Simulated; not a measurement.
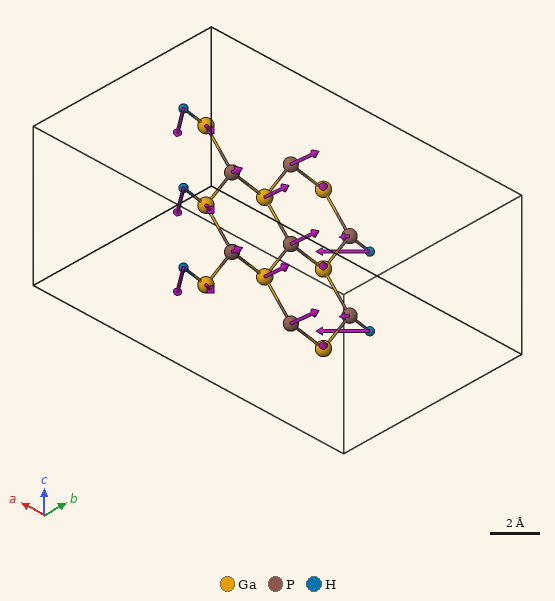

A relaxation of a wire of composition Ga₃P₃H₂. The starting structure is drawn; purple arrows show the displacements (the part carried along by the change of the cell is left out), at their true length.

The picture is a ball-and-stick view of the 2 repeat of the cell, with the vacuum cut short, seen from a free direction.

Case: zigzag ribbon, 3 formula units a period, edges capped with H, edge spins opposed.

The calculation used DFT PBE, scalar-relativistic, plane waves, PAW.

Input file:
```yaml
crystal:
  lattice:
    - [19.8, 0.0, 0.0]
    - [0.0, 9.7, 0.0]
    - [0.0, 0.0, 3.8973775195]
  atoms:
    - { symbol: Ga, position: [0.3542106774, 0.4802769348, 1.0] }
    - { symbol: Ga, position: [0.524676735, 0.4802769348, 0.5] }
    - { symbol: Ga, position: [0.6951427926, 0.4802769348, 0.0], spin: -1.0 }
    - { symbol: P, position: [0.2973886582, 0.5197230652, 0.5], spin: 1.0 }
    - { symbol: P, position: [0.4678547158, 0.5197230652, 1.0] }
    - { symbol: P, position: [0.6383207734, 0.5197230652, 0.5] }
    - { symbol: H, position: [0.7733136071, 0.5074102203, 0.0] }
    - { symbol: H, position: [0.2266863929, 0.4951821318, 0.5] }
basis:
  ecutwfc: 420
kpoints:
  mp_grid: { grid: [1, 1, 14] }
hamiltonian:
  xc: pbe
scf:
  occupations: { method: gaussian, width: 0.05 }
output:
  forces: true
  stress: true
  eigenvalues: true
  populations: true
  write_density: true
  write_potential: true
  elf: true
  volumetric_format: npy
magnetization:
  spin_polarized: true
relax:
  adjacent_minimum: "off"
  f_tol: 0.02
  max_steps: 45
  cell: { fix: [a, b, alpha, beta, gamma], stress_tol: 0.03 }
```

Launched with:
```bash
dft run input.yaml --threads 4 --pin off --max-ram 11264MiB --backend cpu --events-out ev --progress --plain --runs-dir out
```

> Atoms of which element are displaced furthest, and by how much?

Hydrogen: up to 2.24 Å, against 1.55 Å for phosphorus.

> What did the optimiser do to the structure, and how much energy did it gain?

H8 moves most relative to the centre of the atoms: 2.24 Å. Largest moves by element: H 2.24 Å, P 1.55 Å, Ga 1.37 Å. Along the periodic axis the drawn cell goes c 7.795 → 7.653 Å (−1.8 %). Near-neighbour distances that change, for instance: Ga1–P4 2.282 → 2.322 Å, Ga2–P5 2.282 → 2.314 Å, Ga1–P5 2.282 → 2.305 Å, Ga2–P6 2.282 → 2.291 Å. Bond angles that change, for instance: Ga1–P4–H8 117.2° → 100.8°, Ga1–P5–Ga2 117.2° → 102.6°, Ga2–P6–Ga3 117.2° → 108.4°. Over 20 accepted moves (22 points after the start) the energy falls by 0.436 eV per cell of the calculation. Largest force component: 0.46 eV/Å at the start, 0.0061 eV/Å at the end. The line search rejected the trial step at point 6 of the run, counted from 0. The SCF was repeated once at an unchanged geometry on a basis and grid sized afresh for the cell, which shifted the energy by 0.9 meV per cell of the calculation at most. The program noted that the starting moments weren't kept. Cost: 9.6 min on 4 threads of Arm Neoverse V2 (shared host), peak memory 1.3 GiB.
